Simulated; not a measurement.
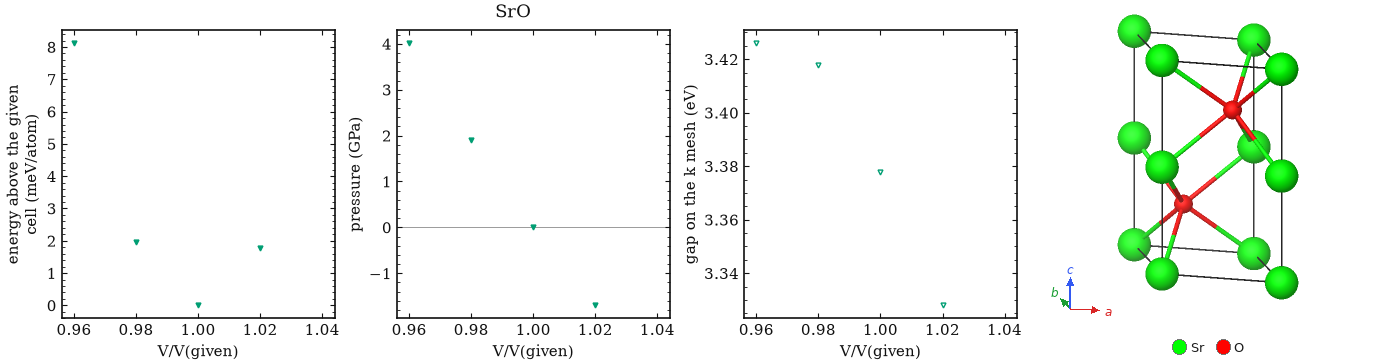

Plotted: energy above the given cell, pressure and gap on the k mesh against V/V(given) for SrO, space group P6_3/mmc (No. 194) (cell built by us, not taken from a database). The conventional cell is drawn beside the plot.

Cell as given: a = 3.537 Å, b = 3.537 Å, c = 6.213 Å, α = 90.00°, β = 90.00°, γ = 120.00°; 4 atoms.

Calculation: plane-wave density functional theory, PAW datasets, Gaussian smearing 0.05 eV: equation of state, the given cell scaled in volume with shape and atoms relaxed at each volume (as far as symmetry leaves them free); third-order Birch-Murnaghan fit. Level: PBEsol, no spin polarisation.

PAW set soft_2; wave cutoff 420 eV; k mesh 10×10×6.

V(given) is 16.82 Å³/atom.

The point at V/V(given) 1.04 is left out of the plot. What does the calculation give there?

```tsv
V/V(given)	energy above the given cell (meV/atom)	pressure (GPa)	gap on the k mesh (eV)
1.04	7.01	-3.226	3.272
```

Wall times with 4 atoms in the input, where recorded: PBEsol fixed-volume relaxation (4 runs), 8.5 to 8.8 s each; PBEsol single point, 11 s. They ran on 4 threads (processor not recorded). Each time covers all that its run computed. The program was a development build.
